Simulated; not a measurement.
# Calculations on TiSe2

### Relaxation

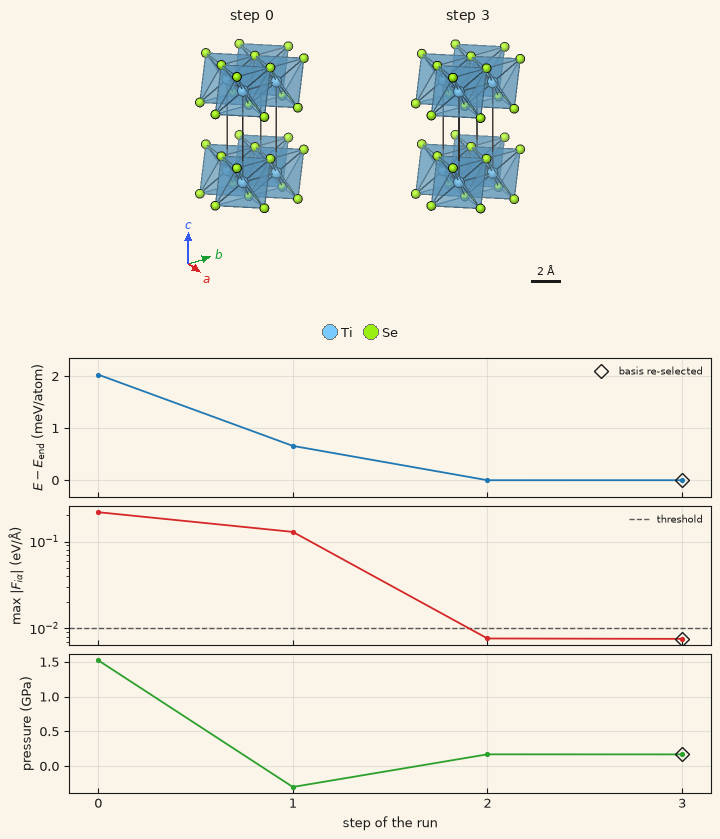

First and last geometry of a relaxation of a crystal of TiSe$_{2}$ (built on the CdI2 type), with the history of the run. Style: polyhedral. Shown: the cell of the calculation, slightly off an axis.

Case: volume × 0.980.

The calculation used an electronic-structure code, DFT PBE, spin-orbit coupling, plane waves, PAW.

Input file:
```yaml
crystal:
  lattice:
    - [3.51935591, 0.0, 0.0]
    - [-1.759677955, 3.047851623, 0.0]
    - [0.0, 0.0, 6.625443378]
  atoms:
    - { symbol: Ti, position: [0.0, 0.0, 0.0] }
    - { symbol: Se, position: [0.3333333333, 0.6666666667, 0.2318608152] }
    - { symbol: Se, position: [0.6666666667, 0.3333333333, 0.7681391848] }
basis:
  ecutwfc: 420
  ecutrho_ratio: 4
kpoints:
  mp_grid: { grid: [12, 12, 6] }
hamiltonian:
  xc: pbe
scf:
  occupations: { method: gaussian, width: 0.05 }
output:
  forces: true
  stress: true
  eigenvalues: true
  populations: true
magnetization:
  noncollinear: true
  spin_orbit: true
relax:
  f_tol: 0.01
  max_steps: 40
  cell: { stress_tol: 0.1, fix: [volume] }
```

Command:
```bash
dft run input.yaml --threads 4 --pin off --max-ram 7168MiB --backend cpu --events-out ev --progress --plain --runs-dir out
```

### What do the curves and the structures tell?

It converged. The largest moves relative to the cell, 0.028 Å, are those of Se2 and Se3. Se3 goes along −c. Ti stays in place. The drawn cell changes at constant volume: a = b 3.519 → 3.536 Å (+0.5 %), c 6.625 → 6.564 Å (−0.9 %). Among the contacts that change: Ti1–Se2 2.547 → 2.563 Å. The space group stays P-3m1 (No. 164). After 2 accepted moves (3 points after the start) the energy has fallen by 2.0 meV per atom. The largest force component goes from 0.22 to 0.0075 eV/Å. The pressure goes from 1.52 to 0.17 GPa. The SCF was repeated once at an unchanged geometry on a basis and grid sized afresh for the cell, which shifted the energy by less than 0.05 meV per atom at most.

```csv
step,"E − E(0), meV/atom","largest force component, eV/Å","pressure, GPa",note
0,0.00,0.2177,1.52,
1,-1.37,0.1291,-0.30,
2,-2.03,0.0076,0.17,
3,-2.03,0.0075,0.17,"same geometry, new basis"
```

Limits of the set-up: without a dispersion correction the spacing of layers or molecules that only dispersion holds together is unreliable.

### Relaxation

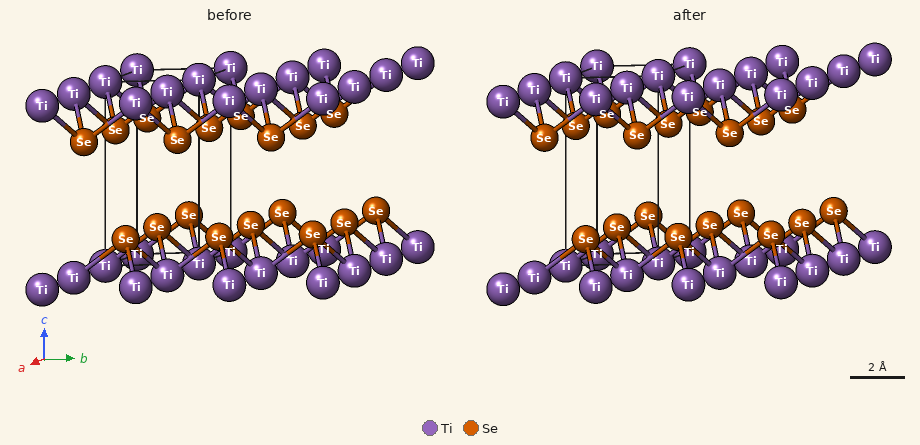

The structure of solid TiSe₂ (built on the CdI2 type) before (left) and after (right) a relaxation, at one scale.

Style: ball-and-stick. Shown: the cell of the calculation, repeated 3 × 3 × 1 with one cell outlined, slightly off an axis.

Case: volume × 1.070.

Method: DFT PBE, spin-orbit coupling, plane waves, PAW. Settings: plane-wave cutoff 420 eV; k-point mesh 12 × 12 × 6; occupations gaussian; smearing width 0.05 eV; spin-orbit; cell relaxed at fixed volume; force threshold 0.01 eV/Å; at most 40 steps.

**Describe what moved and what it gained.**

The largest moves relative to the cell, 0.045 Å, are those of Se atoms. Ti stays in place. The drawn cell changes at constant volume: a = b 3.583 → 3.547 Å (−1.0 %), c 6.980 → 7.123 Å (+2.0 %). Among the contacts that change: Se–Ti 2.590 → 2.565 Å. The space group stays P-3m1 (No. 164). After 4 accepted moves (5 points after the start) the energy has fallen by 13.6 meV per cell of the calculation. The largest force component goes from 0.29 to under 0.0001 eV/Å. Pressure: −2.01 GPa at the start and −0.13 GPa at the end. At 1 point the geometry stayed and the basis and grid were re-selected for the new cell (energy shift of less than 0.05 meV per cell of the calculation at most each time).

Limits of the set-up: without a dispersion correction the spacing of layers or molecules that only dispersion holds together is unreliable.

### A change

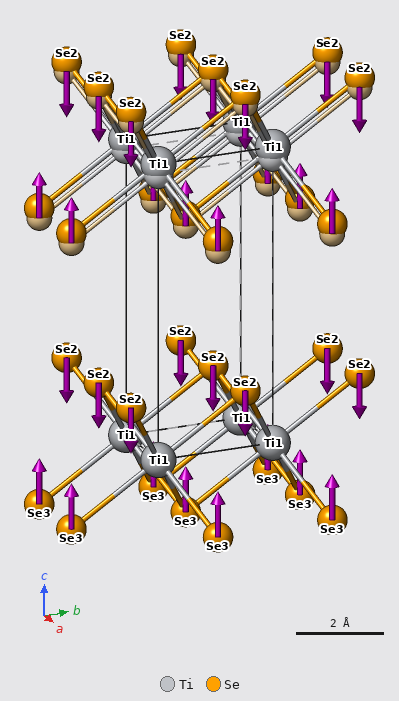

Solid TiSe₂ (built on the CdI2 type), drawn pale, and a changed version of it, drawn solid. The purple arrows show how the atoms are displaced (without the part that the change of the cell carries along), magnified 20 times. Style: ball-and-stick. Shown: the cell of the calculation, slightly off an axis.

Method: DFT PBE, spin-orbit coupling, plane waves, PAW. Set-up: plane-wave cutoff 420 eV; k-point mesh 12 × 12 × 6; occupations gaussian; smearing width 0.05 eV; spin-orbit.

> Describe the change and its computed effect.

The volume is changed by +3.6 %. The cell's shape and the atoms are relaxed at that volume. The drawn cell changes as follows: a = b 3.545 → 3.549 Å (+0.1 %), c 6.688 → 6.915 Å (+3.4 %); the volume changes by +3.6 %. The largest moves relative to the cell, 0.054 Å, are those of Se2 and Se3. Se3 goes along +c. Ti stays in place. The space group stays P-3m1 (No. 164). The energy changes by less than 1 meV per atom. Pressure: −0.1 GPa before, −0.2 GPa after.

Limits of the set-up: without a dispersion correction the spacing of layers or molecules that only dispersion holds together is unreliable.

Run times: 4 timed runs behind this (PBE fixed-volume relaxation with spin-orbit coupling; inputs of 3 atoms) took 82 s to 2.1 min of wall time each, on 4 threads of AMD EPYC 7R43 (Zen 3). The hosts were shared, so the times are rough. The program was a development build.
